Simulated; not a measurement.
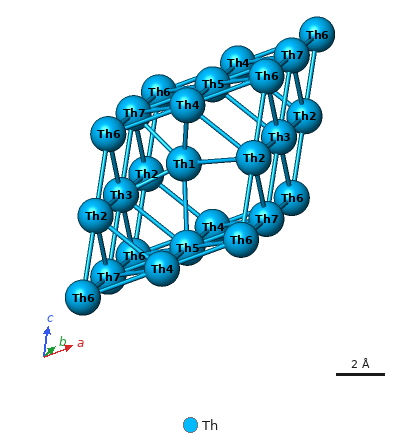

The structure as given in the input (ball-and-stick view of the cell of the calculation, seen slightly off an axis; atoms are numbered from 1 in the order of the input).

# Run report: Th, single-point calculation

- system: Th (defect cell, 7 atoms in the cell)
- method: DFT PBE, scalar-relativistic, plane waves, PAW, no spin polarisation

Figures and captions count atoms from 1; the log counts them from 0 in places.

Input:
```yaml
crystal:
  lattice:
    - [0.0, 5.0429274402, -5.0429274402]
    - [5.0429274402, 5.0429274402, 0.0]
    - [5.0429274402, 0.0, -5.0429274402]
  atoms:
    - { symbol: Th, position: [0.4263858018, 0.375, 0.5736141982] }
    - { symbol: Th, position: [0.0, 0.0, 0.5] }
    - { symbol: Th, position: [0.0, 0.5, 0.5] }
    - { symbol: Th, position: [0.5, 0.0, 0.0] }
    - { symbol: Th, position: [0.5, 0.5, 0.0] }
    - { symbol: Th, position: [0.0, 0.0, 0.0] }
    - { symbol: Th, position: [0.0, 0.5, 0.0] }
basis:
  ecutwfc: 420
kpoints:
  mp_grid: { grid: [6, 6, 6] }
hamiltonian:
  xc: pbe
scf:
  occupations: { method: gaussian, width: 0.15 }
output:
  forces: true
  stress: true
  eigenvalues: true
  write_density: true
  write_potential: true
  elf: true
  volumetric_format: npy
```

Hardware: 4 threads of Arm Neoverse V1, 24 GiB of memory available, shared host.

Run as:
```bash
dft run input.yaml --threads 4 --pin off --max-ram 10240MiB --backend cpu --events-out ev --progress --plain --runs-dir out
```

The program's output:
```
Engine: dft, aarch64-unknown-linux-gnu
Pseudopotentials: kind: paw
Pseudopotential: Th, paw, valence charge 12, recommended cutoff 420 eV (normal), Th.paw
Functional definition: PBE
  parameter kappa = 0.804
  parameter beta = 0.06672455060314922
  exchange = pbe_x(kappa = kappa, mu = beta*pi^2/3)
  correlation = pbe_c(beta = beta)
Crystal: 7 atoms, lattice volume = 256.495 Å³
Basis set: ecut = 420 eV, 5029 PW (Γ), exchange–correlation on 96×96×96 points (8 copies of the dense FFT grid, shifted against one another)
Bands: 51, of which v1, the nominal top of the filled ones, is band 42 counted from 1 (41 counted from 0)
Symmetry: 2 space group operations
Space group: Cm (ITA 8), of the structure as read, at distance tolerance 6.4e-5 Å
k-points: 68 of 216 (time reversal used)
Non-local potential: Th, projectors of the file, l = 0: 3, l = 1: 2, l = 2: 2, l = 3: 3
PAW form: soft (Blöchl's): semilocal exchange-correlation on the pseudo side does not see the compensation charge
PAW one-centre angular grid: Th, 590 points (default); XC on 64 Gauss nodes
Initial density: superposition of atomic densities (neutral atoms: chi_scale 0, normalization atom), corrected by the library's trained network
Initial wavefunctions: pseudopotential atomic-orbital guess
Functional: x = pbe(κ = 0.804, μ = 0.2195149727645171), c = pbe(β = 0.06672455060314922)
SCF iter   1: F=—  HF=-92632.481049 eV  |F-HF|=—  |Δ(HF+E_count)|=         —  Δρ=8.24e-3  dr2=7.42e-1  ethr=1.77e-3  ⟨swp⟩=4.5  Hψ=16108  notcnv=0
preconditioner: auto → Kerker (q_TF=auto, 2.265 Å⁻¹)  [metal: Δε(μ)=0.005 eV  Ē_g=11.669 eV  σ=0.150 eV  W_gap=0.02  n_scr=58 (ndim 8)  ℏωp=19.4 eV  f_vac=0.000  D(μ)=12.51/eV (n_scr^D=112)]
SCF iter   2: F=—  HF=-92632.407989 eV  |F-HF|=—  |Δ(HF+E_count)|=   7.31e-2  Δρ=3.36e-3  dr2=5.90e-2  ethr=8.83e-4  ⟨swp⟩=3.1  Hψ=5273  notcnv=0  defer=34
SCF iter   3: F=—  HF=-92632.405673 eV  |F-HF|=—  |Δ(HF+E_count)|=   2.32e-3  Δρ=1.53e-3  dr2=1.02e-2  ethr=7.02e-5  ⟨swp⟩=1.9  Hψ=3916  notcnv=0  defer=34
SCF iter   4: F=—  HF=-92632.404808 eV  |F-HF|=—  |Δ(HF+E_count)|=   8.64e-4  Δρ=2.81e-4  dr2=6.46e-4  ethr=1.21e-5  ⟨swp⟩=2.2  Hψ=5021  notcnv=0  defer=34
SCF iter   5: F=—  HF=-92632.404775 eV  |F-HF|=—  |Δ(HF+E_count)|=   3.34e-5  Δρ=1.01e-4  dr2=1.05e-4  ethr=7.69e-7  ⟨swp⟩=2.1  Hψ=4477  notcnv=0  defer=34
SCF iter   6: F=—  HF=-92632.404773 eV  |F-HF|=—  |Δ(HF+E_count)|=   1.64e-6  Δρ=4.23e-5  dr2=1.56e-5  ethr=1.25e-7  ⟨swp⟩=2.0  Hψ=4408  notcnv=0  defer=34
SCF iter   7: F=—  HF=-92632.404612 eV  |F-HF|=—  |Δ(HF+E_count)|=   1.62e-4  Δρ=2.03e-5  dr2=3.78e-6  ethr=1.85e-8  ⟨swp⟩=2.0  Hψ=4537  notcnv=0  defer=34
SCF iter   8: F=—  HF=-92632.404612 eV  |F-HF|=—  |Δ(HF+E_count)|=   9.52e-9  Δρ=6.72e-6  dr2=3.08e-7  ethr=4.50e-9  ⟨swp⟩=2.0  Hψ=4384  notcnv=0  defer=34
SCF iter   9: F=-92632.404612 eV  HF=-92632.404612 eV  |F-HF|=5.44e-9  |Δ(HF+E_count)|=   9.77e-8  Δρ=2.05e-6  dr2=2.39e-8  ethr=1.19e-10  ⟨swp⟩=23.4  Hψ=31813  notcnv=0
SCF 1 converged in 9 iterations: F = -92632.404612 eV  dr2 = 2.39e-8
  greatest PAW one-centre occupation: 0.980 electrons in one spin orbital (limit 2), on the Th atom at site 6 (counted from 0), in its partial waves of l = 0
SCF converged after 9 iterations
Free energy (F): -92632.404612 eV
Harris-Foulkes:  -92632.404612 eV  (|F-HF|=5.44e-9)
Internal energy: -92632.267046 eV  (E = F + TS)
E sigma→0 (E₀):  -92632.335829 eV
Entropy (-TS):   -0.137566 eV (-19.652 meV/atom)
Fermi energy:    13.354262 eV
--- Per-component energies (eV) ---
  E_band       = -198.301255
  E_kinetic    = 1573.098675
  E_local      = -3056.552786  (includes V_loc(G=0)·N_el)
  E_nonlocal   = 1112.986496
  E_hartree    = 866.808488
  E_xc         = -2714.306811
  E_vxc        = -1234.544944  (∫ρ·V_xc dr)
  E_paw        = -84343.161266  (= ΣΔE_a)
  E_vpaw       = -326.904242  (= ΣTr[D̂ρ^β])
  E_aug_tail   = -0.000004  (compensation charges beyond the density's cutoff)
  E_ewald      = -6071.139837
  E_smearing   = -0.137566  (= −TS)
  E_closure    = 0.000000  (closes the sum)
  Σ components = -92632.404612   (vs F -92632.404612, Δ=0.00e0)
--- Forces (eV/Å), atoms counted from 1 ---
  atom   1  Th    -0.88312011     2.19342202     0.00000000
  atom   2  Th    -0.07134659     0.08817621    -0.37678807
  atom   3  Th     0.10739862    -0.94366961     1.45314233
  atom   4  Th     0.10739862    -0.94366961    -1.45314233
  atom   5  Th    -0.07134659     0.08817621     0.37678807
  atom   6  Th     0.06629790     0.28722127     0.00000000
  atom   7  Th     0.74476839    -0.76967662     0.00000000
  max |Σ_I F_I| component: 5.02e-5 eV/Å
--- Stress (GPa, compression-positive) ---
       -1.761543      -1.541165       0.000000
       -1.541165      -1.812385       0.000000
        0.000000       0.000000       1.488363
  P = ⅓ Tr σ = -0.6952 GPa (-6.952 kbar)
--- Band table (eV; the first three rows and the last of 68) ---
  k-point 0: bands = ["-26.3502", "-26.2563", "-26.1348", "-26.0697", "-26.0156", "-25.8095", "-25.7524", "-5.8038", "-5.5643", "-5.3388", "-5.2412", "-5.0472", "-4.9194", "-4.7758", "-4.1501", "-3.9920", "-3.9128", "-3.6979", "-3.5642", "-3.5187", "-3.5146", "-3.4112", "-3.3667", "-3.1551", "-3.1127", "-3.0721", "-2.9468", "-2.5829", "8.9625", "10.4220", "10.5849", "10.6447", "10.7462", "10.9845", "11.2419", "11.3191", "11.7627", "11.9287", "12.4733", "13.0049", "13.8448", "13.8905", "13.9743", "14.1491", "14.1536", "14.2565", "14.3043", "14.3986", "14.4177", "14.6170", "14.6268"]
  k-point 1: bands = ["-26.3393", "-26.2568", "-26.1433", "-26.0730", "-26.0129", "-25.8142", "-25.7499", "-5.7695", "-5.5133", "-5.2565", "-5.1754", "-5.0164", "-4.8860", "-4.7308", "-4.1940", "-4.0513", "-3.9263", "-3.7048", "-3.6159", "-3.5844", "-3.5481", "-3.4538", "-3.3864", "-3.2538", "-3.1264", "-3.0890", "-2.9681", "-2.5900", "9.2381", "10.5409", "10.7502", "10.7975", "10.8605", "11.1473", "11.3317", "11.5187", "11.8468", "12.1075", "12.6543", "12.9062", "13.4845", "13.6728", "13.7875", "13.9755", "14.1450", "14.2697", "14.3656", "14.4451", "14.5476", "14.6102", "14.7354"]
  k-point 2: bands = ["-26.3113", "-26.2610", "-26.1632", "-26.0793", "-26.0077", "-25.8227", "-25.7459", "-5.6933", "-5.4053", "-5.0981", "-5.0412", "-4.8864", "-4.7669", "-4.6068", "-4.3032", "-4.1460", "-4.0255", "-3.8821", "-3.7695", "-3.6948", "-3.6100", "-3.5518", "-3.4286", "-3.3714", "-3.1460", "-3.1076", "-3.0072", "-2.5976", "9.8743", "10.7469", "10.9338", "11.1181", "11.1529", "11.5935", "11.7823", "11.9834", "12.1752", "12.6121", "12.6884", "12.8745", "13.1097", "13.3351", "13.4708", "13.9796", "14.0758", "14.2100", "14.3485", "14.3853", "14.4562", "14.5545", "14.6097"]
  k-point 67: bands = ["-26.2817", "-26.2573", "-26.1917", "-26.0723", "-26.0168", "-25.8095", "-25.7642", "-5.6035", "-5.3280", "-4.7777", "-4.7732", "-4.6108", "-4.5524", "-4.3048", "-4.2967", "-4.2199", "-4.2081", "-4.1491", "-4.0372", "-4.0137", "-3.9028", "-3.5273", "-3.4776", "-3.4711", "-3.3334", "-3.2056", "-3.1480", "-2.6183", "11.1222", "11.4099", "11.4328", "12.0223", "12.0643", "12.1459", "12.2942", "12.3867", "12.5400", "12.8172", "12.8798", "13.1570", "13.2363", "13.2806", "13.4432", "13.5303", "13.5540", "13.7500", "13.7661", "13.8844", "13.9377", "14.0566", "14.1394"]
```

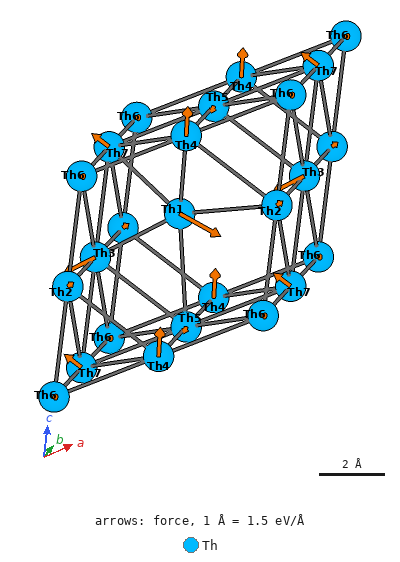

Forces on the atoms as orange arrows (ball-and-stick view of the cell of the calculation, seen slightly off an axis; atoms are numbered from 1 in the order of the input). The largest act on Th1 (2.36 eV/Å); Th3, Th4 (1.74 eV/Å); Th7 (1.07 eV/Å). The geometry is not a stationary point of this energy.

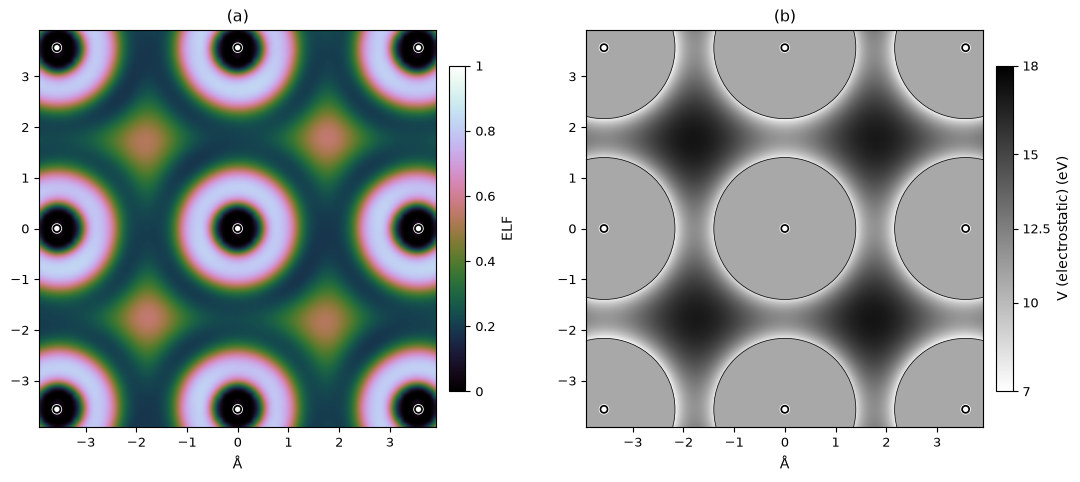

(a) electron localisation function; (b) electrostatic potential energy of an electron on the (101) plane of the calculation cell. Circles mark the nuclei in the plane (Th). Grey discs, where drawn, cover atomic cores. The plane passes through Th nuclei. The strong features right at Th lie inside the PAW spheres (semicore, d or f shells) and say nothing about bonding. Outside the cores the potential energy rises away from the atoms and is highest about 2.5 Å from the nearest atoms; outside the discs it spans about 9 eV, and its zero is arbitrary. The fields are those of the smooth PAW valence density.

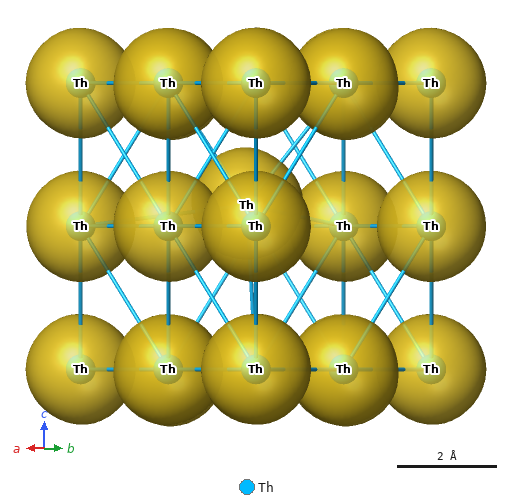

Isosurface of the valence charge density (pseudo) at 0.6 e/Å³ (yellow), seen along [110]. Sticks mark near contacts. The outline is the calculation cell. At this value the density breaks into separate islands; it holds about 55 % of the electrons treated as valence (semicore included). It is pinched off along the Th–Th (2.96 Å) and Th–Th (3.17 Å) contacts. On the grid the lowest density along these lines, outside the cores, is 0.37 e/Å³ (Th–Th, 2.96 Å) and 0.25 e/Å³ (Th–Th, 3.17 Å).

Results in brief:

```json
{"quantity": "outcome", "value": "converged"}
{"quantity": "electrons treated", "value": "84"}
{"quantity": "free energy", "value": "−92632.4046 eV"}
{"quantity": "Fermi energy", "value": "13.354 eV"}
{"quantity": "gap on the k-point mesh", "value": "none (metallic)"}
{"quantity": "pressure", "value": "−0.70 GPa"}
{"quantity": "largest force (length of the vector)", "value": "2.365 eV/Å"}
{"quantity": "wall time", "value": "32 s (CPU time 2.1 min)"}
{"quantity": "peak memory", "value": "1 GiB"}
```

Remarks:

Spin–orbit coupling is left out, which matters for Th.
